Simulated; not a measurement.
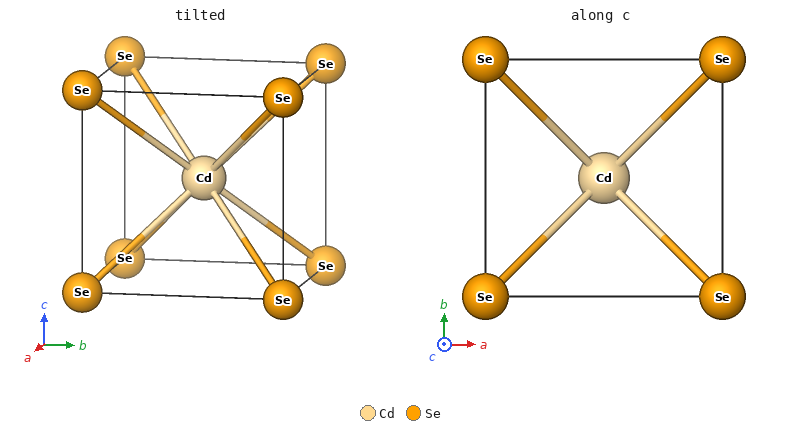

We look at a ball-and-stick model of the crystal slightly off an axis and along the c axis. The frame is the conventional unit cell; atoms at its boundary are shown with their periodic copies. Cell: a = 3.56 Å, b = 3.56 Å, c = 3.56 Å, α = 90.00°, β = 90.00°, γ = 90.00°.

Origin of the cell: a random cell made by a generator, so it need not be a real form of the compound. Earlier steps of the study may have refined or changed the cell and positions. It went into a calculation with the program.

Q: Explain the picture.

A: The solid is CdSe. Space group: Pm-3m (No. 221). Lattice: primitive cubic. Its structure type: caesium chloride (CsCl, B2) type. With Z = 1, the cell contains 1 Cd, 1 Se. Cd is linked to eight Se in a cubic arrangement at about 3.1 Å. The coordination shell of Se holds eight Cd in a cubic arrangement at about 3.1 Å. The bonds build a three-dimensional framework.

Level of theory and settings: unnamed code, DFT PBE, scalar-relativistic, plane waves, PAW, a 420 eV plane-wave basis, a 16×16×16 k-point grid, Gaussian smearing of 0.1 eV, no spin polarisation.

Q: What is the electronic character?

A: No gap: in this calculation bands cross the Fermi level.

Q: State the Bader charges by element.

A: Cd +0.70 e; Se -0.70 e.

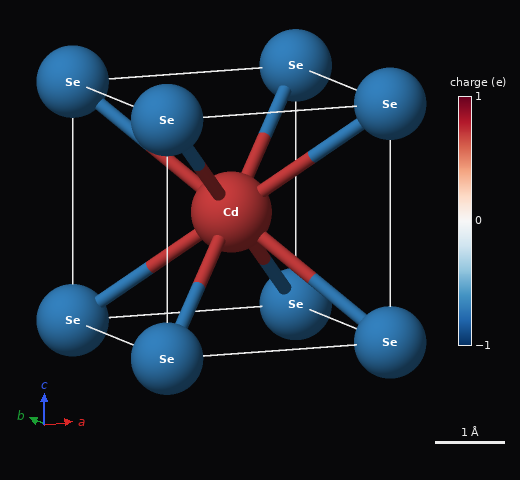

The atoms coloured by those charges. The run's cell of 2 atoms is drawn.

Q: Can this geometry be taken as optimised?

A: Yes. All forces vanish to within 0.01 eV/Å. The pressure is 0.0 GPa, close to zero.

Cost: the PBE single point behind this (2 atoms in its input) took 15 s (wall time) on one thread of Intel Xeon 6975P-C (Granite Rapids), with a peak memory of 0.48 GiB. Launch command: `dft run input.yaml --threads 1 --pin off --max-ram 2048MiB --backend cpu --events-out ev --progress --plain --runs-dir out`. The host was shared, so the time is rough. The program was a development build.
